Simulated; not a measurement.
# GaP (P4/mmm): single point with PBE

Aim: the single point of GaP with PBE.

Program: an electronic-structure code. These are calculated values, not measurements. Logs are shortened: lines on timing, memory, paths and dates and some standing lists are left out, and cuts for length are marked.

### Step 1. Starting point

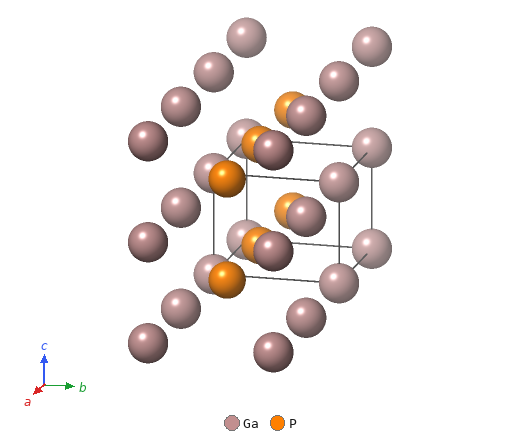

The structure, seen slightly off an axis (gallium pink, phosphorus orange).

The cell was built by a generator and needn't be a form met in nature.

### Step 2. Single point, PBE

input.yaml

```yaml
crystal:
  lattice:
    - [3.45666, 0.0, 0.0]
    - [0.0, 3.45666, 0.0]
    - [0.0, 0.0, 2.80256]
  atoms:
    - { symbol: Ga, position: [0.0, 0.0, 0.0] }
    - { symbol: P, position: [0.5, 0.5, 0.5] }
kpoints:
  mp_grid: { grid: [5, 5, 5] }
scf:
  occupations: { method: fermi_dirac, width: 0.03 }
hamiltonian:
  xc: pbe
  pseudopotentials: { kind: all_electron, lapw: { basis_error: 0.002 } }
output:
  forces: true
  stress: true
  eigenvalues: true
```

Potentials or basis: all-electron LAPW, scalar-relativistic.

Command:

```console
$ dft run input.yaml --threads 1 --pin off --max-ram 3072MiB --backend cpu --events-out ev --progress --plain --runs-dir out
```

What it wrote:

```text
Warning: RAYON_NUM_THREADS=1 ignored (pool sized by the plan → 1); use --threads N
LAPW: plane waves up to 7.455 Å⁻¹, error target 2.0e-3 eV per atom; small_component_spin mean_spin; P in spheres of 1.401 Å, 13 of its electrons in bands, Dirac shells []; Ga in spheres of 1.401 Å, 21 of its electrons in bands, Dirac shells [] (how accurate: hamiltonian.pseudopotentials.lapw.basis_error, Limitations)
Engine: dft, x86_64-unknown-linux-gnu
Pseudopotentials: kind: all_electron
Pseudopotential: Ga, LAPW, valence charge 21, lapw/all_electron/scalar/gaussian/Ga, Koelling and Harmon's equation, gaussian nucleus
Pseudopotential: P, LAPW, valence charge 13, lapw/all_electron/scalar/gaussian/P, Koelling and Harmon's equation, gaussian nucleus
Functional definition: PBE
  parameter kappa = 0.804
  parameter beta = 0.06672455060314922
  exchange = pbe_x(kappa = kappa, mu = beta*pi^2/3)
  correlation = pbe_c(beta = beta)
Crystal: 2 atoms, lattice volume = 33.486 Å³
Basis set: ecut = 211.75601012070297 eV, 231 PW (Γ), exchange–correlation at level 2
Bands: 21, of which v1, the nominal top of the filled ones, is band 17 counted from 1 (16 counted from 0)
Symmetry: 16 space group operations
Space group: P4/mmm (ITA 123), of the structure as read, at distance tolerance 3.2e-5 Å
k-points: 18 of 125
Non-local potential: Ga, projectors of the file, none
Non-local potential: P, projectors of the file, none
Initial density: superposition of atomic densities (chi_scale 0.1, normalization cell, long waves kept (reshape's long-wave potential 0.00 eV rms))
Initial wavefunctions: plane waves of lowest kinetic energy (no species holds an atomic orbital)
Functional: x = pbe(κ = 0.804, μ = 0.2195149727645171), c = pbe(β = 0.06672455060314922)
iter 1 solved again at ethr=6.29e-4 eV; its pass at ethr=1.00e-1 eV (dr2=2.14e-1 eV) is discarded
SCF iter   1: F=—  HF=-62208.157544 eV  |F-HF|=—  |Δ(HF+E_count)|=         —  Δρ=1.83e-2  dr2=2.14e-1  ethr=6.29e-4  ⟨swp⟩=2.3  Hψ=2503  notcnv=0
preconditioner: auto → none  [insulator: Δε(μ)=0.301 eV  Ē_g=14.461 eV  σ=0.030 eV  W_gap=0.87  n_scr=10 (ndim 8)  ℏωp=27.2 eV  f_vac=0.000  D(μ)=0.97/eV (n_scr^D=6)  ε∞_Penn≈4.5]
SCF iter   2: F=—  HF=-62208.062402 eV  |F-HF|=—  |Δ(HF+E_count)|=   9.51e-2  Δρ=6.51e-3  dr2=2.40e-2  ethr=6.29e-4  ⟨swp⟩=2.9  Hψ=1206  notcnv=0
SCF iter   3: F=—  HF=-62208.042946 eV  |F-HF|=—  |Δ(HF+E_count)|=   1.95e-2  Δρ=3.94e-3  dr2=7.40e-3  ethr=7.05e-5  ⟨swp⟩=2.2  Hψ=1173  notcnv=0
iter 4 solved again at ethr=7.17e-7 eV; its pass at ethr=2.18e-5 eV (dr2=2.44e-4 eV) is discarded
SCF iter   4: F=—  HF=-62208.040378 eV  |F-HF|=—  |Δ(HF+E_count)|=   2.57e-3  Δρ=1.02e-3  dr2=2.44e-4  ethr=7.17e-7  ⟨swp⟩=2.0  Hψ=1920  notcnv=0
SCF iter   5: F=—  HF=-62208.040380 eV  |F-HF|=—  |Δ(HF+E_count)|=   2.36e-6  Δρ=2.43e-4  dr2=1.27e-5  ethr=7.17e-7  ⟨swp⟩=2.1  Hψ=1101  notcnv=0
SCF iter   6: F=—  HF=-62208.040379 eV  |F-HF|=—  |Δ(HF+E_count)|=   1.34e-6  Δρ=6.96e-5  dr2=1.86e-6  ethr=3.75e-8  ⟨swp⟩=2.0  Hψ=1098  notcnv=0
SCF iter   7: F=—  HF=-62208.040379 eV  |F-HF|=—  |Δ(HF+E_count)|=   1.08e-7  Δρ=1.59e-5  dr2=1.39e-7  ethr=5.48e-9  ⟨swp⟩=2.6  Hψ=1113  notcnv=0
SCF iter   8: F=-62208.040379 eV  HF=-62208.040379 eV  |F-HF|=7.28e-11  |Δ(HF+E_count)|=   2.23e-8  Δρ=1.73e-6  dr2=1.19e-9  ethr=4.10e-10  ⟨swp⟩=2.1  Hψ=1099  notcnv=0
SCF 1 converged in 8 iterations: F = -62208.040379 eV  dr2 = 1.19e-9
SCF converged after 8 iterations
Free energy (F): -62208.040379 eV
Harris-Foulkes:  -62208.040379 eV  (|F-HF|=7.28e-11)
Internal energy: -62208.033048 eV  (E = F + TS)
E sigma→0 (E₀):  -62208.036714 eV
Entropy (-TS):   -0.007331 eV (-3.665 meV/atom)
Fermi energy:    11.797364 eV
--- Per-component energies (eV) ---
  E_band       = -1697.453548
  E_kinetic    = 63281.556879
  E_xc         = -2690.536917
  E_electrostatic = -122799.053010  (all electrons and nuclei)
  E_smearing   = -0.007331  (= −TS)
  E_closure    = 0.000000  (closes the sum)
  E_atoms      = -62200.568823  (free atoms, spherical and without spin; not in F)
  Σ components = -62208.040379   (vs F -62208.040379, Δ=0.00e0)
  Basis errors (estimates in eV, not in F): energy 2.9e-4 per atom: plane waves 2.5e-4 (1.3e-4 summed), levels above the bands 2.3e-89, relativity 1.6e-8, radial functions 4.2e-5, core shells 4.6e-11; eigenvalues (radial functions only) 3.5e-5; not estimated: angular momenta, meshes, grids; target (lapw.basis_error) 2.0e-3; muffin-tin radii P 1.401 Å, Ga 1.401 Å
--- Forces (eV/Å), atoms counted from 1 ---
  atom   1  Ga    -0.00000000     0.00000000     0.00000000
  atom   2  P     -0.00000000    -0.00000000     0.00000000
  max |Σ_I F_I| component: 3.01e-30 eV/Å
--- Stress (GPa, compression-positive) ---
       -5.967107       0.000000       0.000000
        0.000000      -5.967107       0.000000
        0.000000       0.000000      14.372640
  P = ⅓ Tr σ = 0.8128 GPa (8.128 kbar)
--- Band table (eV; the first three rows and the last of 18) ---
  k-point 0: bands = ["-156.9206", "-131.9728", "-107.4325", "-107.4080", "-107.4080", "-82.7217", "-82.6989", "-82.6989", "-3.2976", "-3.1173", "-3.0428", "-2.9917", "-2.9917", "-1.8409", "9.2360", "9.6734", "9.6734", "14.5816", "15.3069", "18.9023", "20.9187"]
  k-point 1: bands = ["-156.9206", "-131.9727", "-107.4327", "-107.4080", "-107.4080", "-82.7233", "-82.6988", "-82.6988", "-3.1854", "-3.1054", "-3.0474", "-3.0474", "-3.0352", "-1.1218", "9.1731", "10.3672", "10.3672", "10.9590", "15.9778", "20.0764", "20.0764"]
  k-point 2: bands = ["-156.9206", "-131.9725", "-107.4330", "-107.4079", "-107.4079", "-82.7260", "-82.6986", "-82.6986", "-3.1351", "-3.1351", "-3.0863", "-3.0229", "-3.0105", "0.9020", "5.2294", "12.1594", "12.1594", "12.2629", "15.7446", "16.8870", "16.8870"]
  k-point 17: bands = ["-156.9206", "-131.9725", "-107.4330", "-107.4080", "-107.4080", "-82.7260", "-82.6988", "-82.6988", "-3.1901", "-3.1821", "-3.1084", "-2.9902", "-2.9425", "3.4643", "7.4797", "8.3922", "8.9935", "10.6475", "11.9638", "13.1464", "14.9460"]
```

Run time: 8.3 s. Hardware: 1 thread of Intel Xeon at 2.50GHz (Skylake/Cascade Lake), shared host; peak memory 0.26 GiB.

Results:

| Quantity | Value |
| --- | --- |
| Free energy | -62208.0404 eV |
| Pressure | 0.8 GPa |
| Band gap on the k mesh | none (metal or under the smearing width) |

Stress tensor (GPa, compression positive):
```
-5.97  0.00  0.00
 0.00 -5.97  0.00
 0.00  0.00 14.37
```

Levels at points of the mesh, in eV from the Fermi level:
| k point | band 13 | band 14 | band 15 | band 16 | band 17 | band 18 | band 19 | band 20 | band 21 |
| --- | --- | --- | --- | --- | --- | --- | --- | --- | --- |
| (0.00, 0.00, 0.00) | -14.79 | -13.64 | -2.56 | -2.12 | -2.12 | 2.78 | 3.51 | 7.10 | 9.12 |

Caveat: the k mesh is coarse (spacing up to 0.45 Å⁻¹), so the values aren't converged; the k mesh is thin for a metal, which can move the energy by tens of meV per atom.
